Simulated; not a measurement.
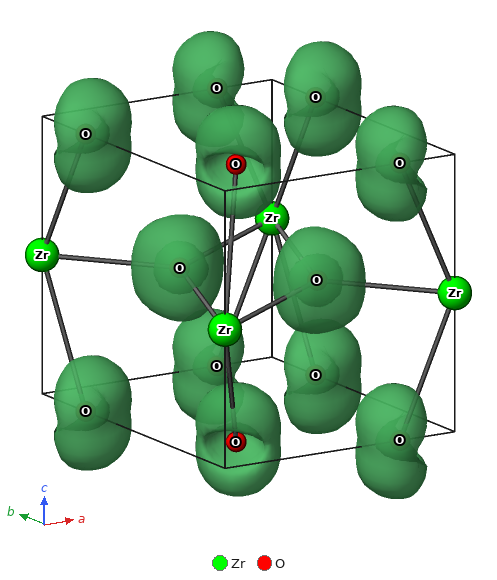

The picture shows: ZrO$_{5}$. Isosurface of the ELF at 0.75 (green), seen at an oblique angle. Only the valence region is drawn (cores and ρ < 0.01 e/Å³ removed). Sticks mark near contacts.

Space group P-62m; a structure generated by program, which may or may not match a known phase.

The calculation used DFT PBE, scalar-relativistic, plane waves, PAW.

Core electrons are frozen (PAW), and the valence fields are smoothed inside the atomic spheres.

Question: What do the ELF domains correspond to?

Answer: The surface consists of five regions wrapped around O (the valence shell of each), counted in one cell of 6 atoms. Any copies at cell faces, edges or corners count once.

Values along some short contacts:
Zr–O (2.21 Å): the ELF peaks at about 0.85 in the valence shell of O, 0.6 Å from its nucleus, and drops to about 0.20 between the two atoms; no shared electron pair shows on this line.

Question: Does the calculation give a band gap?

Answer: It is gapless in this calculation (a metal or semimetal).

The PBE cell relaxation behind this (6 atoms in its input) took 3.4 min of wall time on one thread of Arm Neoverse V1, with a peak memory of 0.45 GiB. Launch command: `dft run input.yaml --threads 1 --pin off --max-ram 2560MiB --backend cpu --events-out ev --progress --plain --runs-dir out`. The host was shared, and the program was a development build.
